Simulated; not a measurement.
**Geometry relaxation, with input and output: Na**

The run: geometry relaxation of Na (P6₃/mmc, 2 atoms in the cell). Method and program: DFT, PBEsol, PAW with the program's default frozen-core files, scalar-relativistic, no spin polarisation.

Its volume is 0.55 times that of the source entry. It belongs to a series of runs on one base structure; here: shape and atoms relaxed at 0.55 of the volume. Figures and captions count atoms from 1; the log counts them from 0 in places.

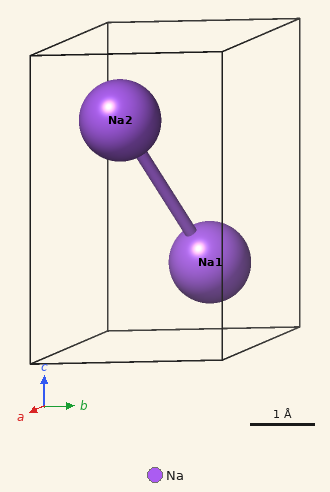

Fig. 1: The starting structure (ball-and-stick view of the cell of the calculation, seen slightly off an axis; atoms are numbered from 1 in the order of the input). An atom can appear more than once, as a periodic image.

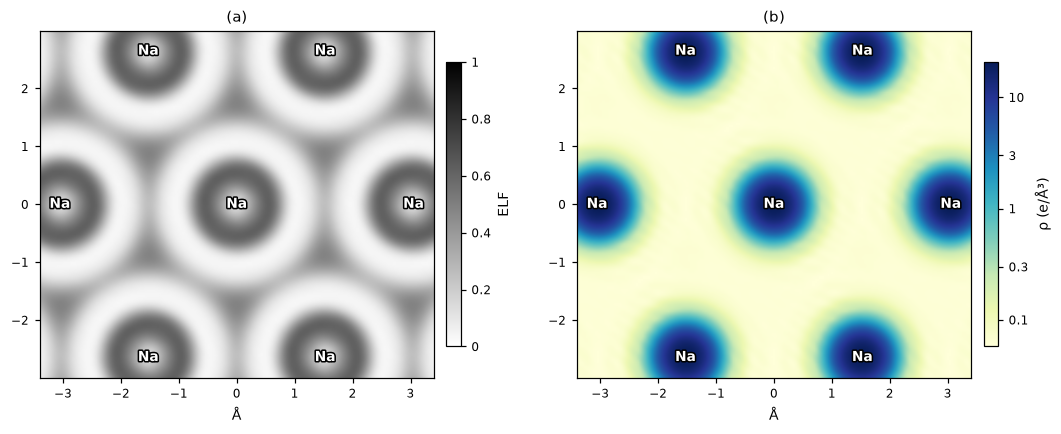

Fig. 2: (a) ELF; (b) valence charge density (pseudo) on the (001) plane of the conventional cell. Atoms in the plane: Na. Na–Na (3.05 Å): the density is about 0.06 e/Å³ at the midpoint; the ELF is about 0.25 at the midpoint (no localised pair between them). Away from the nuclei the density in this plane falls to 0.06 e/Å³ at its lowest. The strong features right at Na lie inside the PAW spheres (semicore, d or f shells) and say nothing about bonding. The fields are those of the smooth PAW valence density.

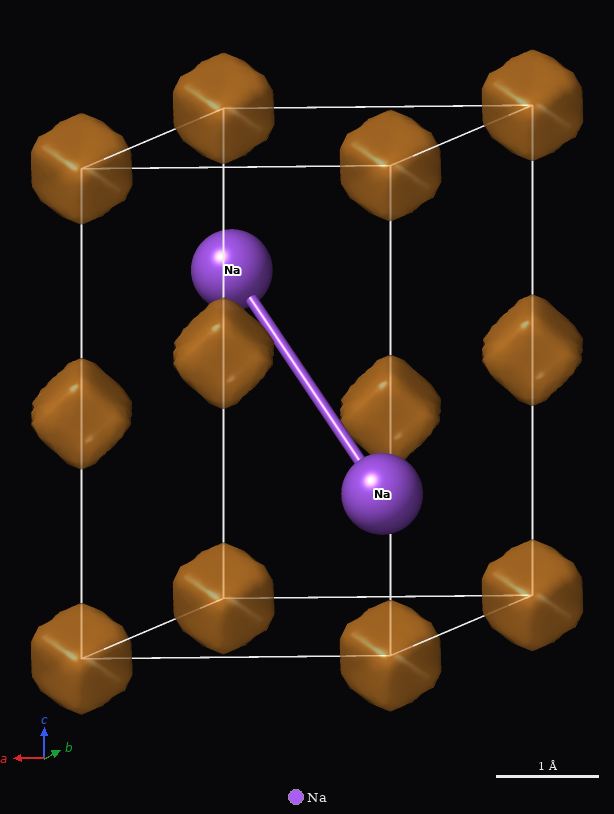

Fig. 3: Isosurface of the ELF at 0.6 (orange), seen at an oblique angle. Core shells and regions of very low density are left out. Sticks mark near contacts. The outline is the cell set on symmetry axes. Profiles from the grid: Na–Na (3.04 Å): the ELF is about 0.25 at the midpoint (no localised pair between them).

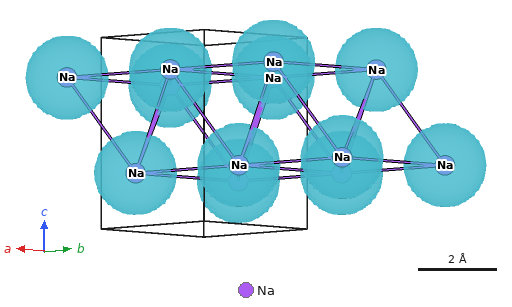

Fig. 4: Isosurface of the valence electron density at 0.1 e/Å³ (cyan), seen at an oblique angle. Sticks mark near contacts. The outline is the cell set on symmetry axes. At this value the density breaks into separate islands; it holds about 90 % of the electrons treated as valence (semicore included). It is pinched off along the Na–Na (3.04 Å) contacts. On the grid the lowest density along these lines, outside the cores, is 0.06 e/Å³ (Na–Na, 3.04 Å).

The input that produced these results follows, with the program's output.

## Input
```yaml
crystal:
  lattice:
    - [3.0540628051, 0.0, 0.0]
    - [-1.5270314026, 2.644895974, 0.0]
    - [0.0, 0.0, 4.9600822028]
  atoms:
    - { symbol: Na, position: [0.3333333333, 0.6666666667, 0.25] }
    - { symbol: Na, position: [0.6666666667, 0.3333333333, 0.75] }
kpoints:
  mp_grid: { grid: [12, 12, 7] }
scf:
  occupations: { method: fermi_dirac, width: 0.08 }
hamiltonian:
  xc: pbesol
  pseudopotentials: { kind: paw }
output:
  forces: true
  stress: true
  write_density: true
  write_potential: true
  elf: true
  volumetric_format: npy
relax:
  f_tol: 0.005
  max_steps: 30
  cell: { stress_tol: 0.43, fix: [volume] }
```

Command:
```bash
dft run input.yaml --threads 1 --pin off --max-ram 2048MiB --backend cpu --events-out ev --progress --plain --runs-dir out
```

## The program's output
```
Engine: dft, aarch64-unknown-linux-gnu
Pseudopotentials: kind: paw
Pseudopotential: Na, paw, valence charge 9, recommended cutoff 420 eV (normal), Na.paw
Functional definition: PBEsol
  exchange = pbesol_x
  correlation = pbesol_c
Crystal: 2 atoms, lattice volume = 40.066 Å³
Basis set: ecut = 420 eV, 785 PW (Γ), exchange–correlation on 48×48×72 points (8 copies of the dense FFT grid, shifted against one another)
Bands: 13, of which v1, the nominal top of the filled ones, is band 9 counted from 1 (8 counted from 0)
Symmetry: 24 space group operations
Space group: P63/mmc (ITA 194), of the structure as read, at distance tolerance 3.4e-5 Å
k-points: 76 of 1008
Non-local potential: Na, projectors of the file, l = 0: 3, l = 1: 2, l = 2: 1
PAW form: soft (Blöchl's): semilocal exchange-correlation on the pseudo side does not see the compensation charge
PAW frozen core: Na, regenerated for the run's functional, and the local potential with it (the file was generated under x = pbe(κ = 0.804, μ = 0.2195149727645171), c = pbe(β = 0.06672455060314922))
PAW one-centre angular grid: Na, 110 points (default); XC on 64 Gauss nodes
Initial density: superposition of atomic densities (neutral atoms: chi_scale 0, normalization atom), corrected by the library's trained network
Initial wavefunctions: pseudopotential atomic-orbital guess
Functional: x = pbesol(κ = 0.804, μ = 0.12345679012345678), c = pbesol(β = 0.046)
SCF iter   1: F=—  HF=-2950.855822 eV  |F-HF|=—  |Δ(HF+E_count)|=         —  Δρ=3.26e-3  dr2=2.06e-3  ethr=1.77e-3  ⟨swp⟩=5.0  Hψ=5087  notcnv=0
preconditioner: auto → none  [metal: Δε(μ)=0.121 eV  Ē_g=6.828 eV  σ=0.080 eV  W_gap=0.32  n_scr=8 (ndim 8)  ℏωp=8.3 eV  f_vac=0.000  D(μ)=0.71/eV (n_scr^D=2)  sad-step TF]
SCF iter   2: F=—  HF=-2950.853451 eV  |F-HF|=—  |Δ(HF+E_count)|=   2.37e-3  Δρ=1.05e-3  dr2=2.99e-4  ethr=1.14e-5  ⟨swp⟩=2.5  Hψ=2244  notcnv=0
SCF iter   3: F=—  HF=-2950.853258 eV  |F-HF|=—  |Δ(HF+E_count)|=   1.93e-4  Δρ=2.03e-4  dr2=9.73e-6  ethr=1.66e-6  ⟨swp⟩=2.1  Hψ=1661  notcnv=0
SCF iter   4: F=—  HF=-2950.853232 eV  |F-HF|=—  |Δ(HF+E_count)|=   2.61e-5  Δρ=6.84e-5  dr2=7.26e-7  ethr=5.41e-8  ⟨swp⟩=2.0  Hψ=1651  notcnv=0
iter 5 did not close the SCF: its close was put off for the readings that it lacked (scf_convergence_deferred on its scf_iter line)
SCF iter   5: F=-2950.853231 eV  HF=-2950.853231 eV  |F-HF|=1.19e-8  |Δ(HF+E_count)|=   7.05e-7  Δρ=6.91e-6  dr2=7.94e-9  ethr=4.03e-9  ⟨swp⟩=2.0  Hψ=1602  notcnv=0
SCF iter   6: F=-2950.853231 eV  HF=-2950.853231 eV  |F-HF|=8.91e-11  |Δ(HF+E_count)|=   6.03e-9  Δρ=6.11e-7  dr2=6.23e-11  ethr=4.41e-11  ⟨swp⟩=4.4  Hψ=5043  notcnv=0
SCF 1 converged in 6 iterations: F = -2950.853231 eV  dr2 = 6.23e-11
  greatest PAW one-centre occupation: 0.999 electrons in one spin orbital (limit 2), on the Na atom at site 1 (counted from 0), in its partial waves of l = 0
relax step   1: F+E_penalty+E_count = -2950.85323126 eV  Δ(F+E_penalty+E_count) = +0.000e0 eV  max|allowed force component| = 6.650e-18 eV/Å  Δτ_max = 0.0000 Å  P = +14.173 GPa  Ω = 40.066 Å³  fix = [volume]  reactions: volume +14.173 GPa  (6 SCF iters, accepted)
Initial density: handed on by an earlier stage of this run
Initial wavefunctions: pseudopotential atomic-orbital guess (no wavefunctions were taken with the density)
iter 1 solved again at ethr=3.75e-8 eV; its pass at ethr=3.10e-3 eV (dr2=6.75e-6 eV) is discarded
SCF iter   1: F=—  HF=-2950.853254 eV  |F-HF|=—  |Δ(HF+E_count)|=         —  Δρ=3.93e-7  dr2=3.12e-11  ethr=3.75e-8  ⟨swp⟩=3.5  Hψ=7840  notcnv=0
eigensolver tolerance schedule: the retry pair's looser diagonalisation over-reported the residual by 216327.92 of it (diagonalisation noise at an unbounded share of the residual, at the tolerance the schedule requests for it); recorded, not acted on — ethr = c·dr2/N_el stays at c = 1.0e-1
preconditioner: auto → none  [metal: Δε(μ)=0.121 eV  Ē_g=6.829 eV  σ=0.080 eV  W_gap=0.32  n_scr=8 (ndim 8)  ℏωp=8.3 eV  f_vac=0.000  D(μ)=0.71/eV (n_scr^D=2)]
SCF iter   2: F=—  HF=-2950.853231 eV  |F-HF|=—  |Δ(HF+E_count)|=   2.28e-5  Δρ=5.81e-7  dr2=4.46e-11  ethr=1.00e-12  ⟨swp⟩=8.5  Hψ=5821  notcnv=0
SCF iter   3: F=-2950.853231 eV  HF=-2950.853231 eV  |F-HF|=1.14e-11  |Δ(HF+E_count)|=  2.27e-11  Δρ=2.93e-7  dr2=1.01e-11  ethr=1.00e-12  ⟨swp⟩=3.7  Hψ=3734  notcnv=0
SCF 2 converged in 3 iterations: F = -2950.853231 eV  dr2 = 1.01e-11
relax step   2: F+E_penalty+E_count = -2950.85323126 eV  Δ(F+E_penalty+E_count) = -5.321e-11 eV  max|allowed force component| = 4.915e-18 eV/Å  Δτ_max = 0.0000 Å  P = +14.173 GPa  Ω = 40.066 Å³  fix = [volume]  reactions: volume +14.173 GPa  stress off target by 5.90e-3 GPa on what of the cell is left free  SCF on the basis re-selected at this cell (its energy is not comparable with the rows above)  (3 SCF iters)
basis re-selected at this cell: Δ(F+E_penalty+E_count) = -5.321e-11 eV, ΔP = +0.000 GPa vs the last step (what re-selecting the basis moved, of the pressure what is left beyond the Pulay correction that the steps carried, after the strain that the cell walked since its last selection, with what the two solves' SCF thresholds leave and, on support functions, any second-order correction that the steps lacked; it is no measure of the basis error at this ecutwfc). This SCF's stress stands 5.90e-3 GPa from its target on what of the cell is left free (relax.cell.stress_tol is 4.30e-1 GPa) and its largest allowed force component is 4.92e-18 eV/Å (relax.f_tol is 5.00e-3 eV/Å): within both
SCF converged after 3 iterations
Free energy (F): -2950.853231 eV
Harris-Foulkes:  -2950.853231 eV  (|F-HF|=1.14e-11)
Internal energy: -2950.838099 eV  (E = F + TS)
E sigma→0 (E₀):  -2950.845665 eV
Entropy (-TS):   -0.015132 eV (-7.566 meV/atom)
Fermi energy:    5.436099 eV
--- Per-component energies (eV) ---
  E_band       = -414.242428
  E_kinetic    = 244.168837
  E_local      = -2493.568557  (includes V_loc(G=0)·N_el)
  E_nonlocal   = 233.180231
  E_hartree    = 889.904021
  E_xc         = -77.572408
  E_vxc        = -100.406559  (∫ρ·V_xc dr)
  E_paw        = -506.718311  (= ΣΔE_a)
  E_vpaw       = -77.424509  (= ΣTr[D̂ρ^β])
  E_aug_tail   = -0.000048  (compensation charges beyond the density's cutoff)
  E_ewald      = -1240.341252
  E_core_change = 0.109388  (= ΣΔE_core)
  E_smearing   = -0.015132  (= −TS)
  E_closure    = -0.000000  (closes the sum)
  Σ components = -2950.853231   (vs F -2950.853231, Δ=0.00e0)
--- Forces (eV/Å), atoms counted from 1 ---
  atom   1  Na    -0.00000000     0.00000000     0.00000000
  atom   2  Na     0.00000000    -0.00000000     0.00000000
  max |Σ_I F_I| component: 1.73e-18 eV/Å
--- Stress (GPa, compression-positive) ---
       14.175535       0.000000       0.000000
        0.000000      14.175535      -0.000000
       -0.000000      -0.000000      14.166686
  P = ⅓ Tr σ = 14.1726 GPa (141.726 kbar)
--- Band table (eV; the first three rows and the last of 76) ---
  k-point 0: bands = ["-47.2839", "-47.2531", "-19.5265", "-19.2884", "-19.2884", "-19.2555", "-19.2555", "-19.2550", "0.5771", "6.1306", "7.0941", "19.1723", "19.1723"]
  k-point 1: bands = ["-47.2824", "-47.2546", "-19.5135", "-19.2868", "-19.2868", "-19.2690", "-19.2572", "-19.2572", "0.7109", "5.0301", "8.3781", "19.0227", "19.2358"]
  k-point 2: bands = ["-47.2781", "-47.2589", "-19.4769", "-19.3077", "-19.2822", "-19.2822", "-19.2617", "-19.2617", "1.1084", "3.7460", "10.2168", "16.8164", "19.4189"]
  k-point 75: bands = ["-47.2465", "-47.2465", "-19.4626", "-19.4626", "-19.4183", "-19.3993", "-19.3004", "-19.3004", "7.8745", "8.3179", "8.3179", "8.6148", "10.6049"]
--- Relaxed structure (1 steps of the walk, 1 accepted, 1 SCFs on fresh bases) ---
  F+E_penalty+E_count = -2950.85323126 eV   max|allowed force component| = 4.915e-18 eV/Å   (the final SCF, on the basis selected at the relaxed cell)
  cell:  # Å, volume = 40.0659 Å³
    - [3.0540628051174576, 2.8867437669582398e-11, 0.0]
    - [-1.5270314025837288, 2.644895973970448, 0.0]
    - [0.0, 0.0, 4.9600822028]
  atoms:
    - { symbol: Na, position: [0.33333333333333337, 0.6666666666666667, 0.25] }
    - { symbol: Na, position: [0.6666666666666666, 0.33333333333333337, 0.75] }
```

## File v_z.tsv
```
# z_ang	v_es[eV]	v_tot[eV]
# format = dft-planar-average/11
# xc	pbesol
# density_cutoff_ev	1680
# datasets	Na=:simpson_from_first_knot:soft:shift=-749619
# lattice	3.054062805	0.000000000	0.000000000
# lattice	-1.527031403	2.644895974	0.000000000
# lattice	0.000000000	0.000000000	4.960082203
# sites	2
# site	11	-0.000000000	1.763263983	1.240020551
# site	11	1.527031403	0.881631991	3.720061652
0.000000	5.598720e0	-1.273616e0
0.137780	5.490702e0	-1.311551e0
0.275560	5.160312e0	-1.622603e0
0.413340	4.578397e0	-2.427696e0
0.551120	3.613092e0	-3.854490e0
0.688900	1.990240e0	-6.093288e0
0.826680	-3.207667e-1	-9.012827e0
0.964460	-2.799662e0	-1.197751e1
1.102240	-4.681090e0	-1.416768e1
1.240021	-5.378183e0	-1.496937e1
1.377801	-4.681090e0	-1.416768e1
1.515581	-2.799662e0	-1.197751e1
1.653361	-3.207667e-1	-9.012827e0
1.791141	1.990240e0	-6.093288e0
1.928921	3.613092e0	-3.854490e0
2.066701	4.578397e0	-2.427696e0
2.204481	5.160312e0	-1.622603e0
2.342261	5.490702e0	-1.311551e0
2.480041	5.598720e0	-1.273616e0
2.617821	5.490702e0	-1.311551e0
2.755601	5.160312e0	-1.622603e0
2.893381	4.578397e0	-2.427696e0
3.031161	3.613092e0	-3.854490e0
3.168941	1.990240e0	-6.093288e0
3.306721	-3.207667e-1	-9.012827e0
3.444502	-2.799662e0	-1.197751e1
3.582282	-4.681090e0	-1.416768e1
3.720062	-5.378183e0	-1.496937e1
3.857842	-4.681090e0	-1.416768e1
3.995622	-2.799662e0	-1.197751e1
4.133402	-3.207667e-1	-9.012827e0
4.271182	1.990240e0	-6.093288e0
4.408962	3.613092e0	-3.854490e0
4.546742	4.578397e0	-2.427696e0
4.684522	5.160312e0	-1.622603e0
4.822302	5.490702e0	-1.311551e0
```

## Trajectory as extended XYZ (Å, eV, eV/Å), 2 frames, from step=1 to step=2
```
2
Lattice="3.0541 0.0000 0.0000 -1.5270 2.6449 0.0000 0.0000 0.0000 4.9601" Properties=species:S:1:pos:R:3:forces:R:3 step=1 energy=-2950.85323 pressure_GPa=14.17
Na    0.0000    1.7633    1.2400    0.0000   0.0000   0.0000
Na    1.5270    0.8816    3.7201    0.0000   0.0000   0.0000
2
Lattice="3.0541 0.0000 0.0000 -1.5270 2.6449 0.0000 0.0000 0.0000 4.9601" Properties=species:S:1:pos:R:3:forces:R:3 step=2 energy=-2950.85323 pressure_GPa=14.17
Na    0.0000    1.7633    1.2400    0.0000   0.0000   0.0000
Na    1.5270    0.8816    3.7201    0.0000   0.0000   0.0000
```

## Key numbers

```tsv
quantity	value
outcome	converged
space group (tolerance 0.01 Å)	P6₃/mmc (194)
electrons treated	18
free energy	−2950.8532 eV
Fermi energy	5.436 eV
pressure	14.17 GPa
final volume	40.07 Å³
largest force (length of the vector) at the end	under 0.001 eV/Å
final cell	a = 3.054 Å, b = 3.054 Å, c = 4.960 Å, α = 90.00°, β = 90.00°, γ = 120.00°
hardware	1 thread of Arm Neoverse V1, 112 GiB of memory available, shared host
wall time	5 s
peak memory	0.31 GiB
```

## Notes

The cell is under a pressure of 14.2 GPa at this level, so it is not at its volume of zero pressure.
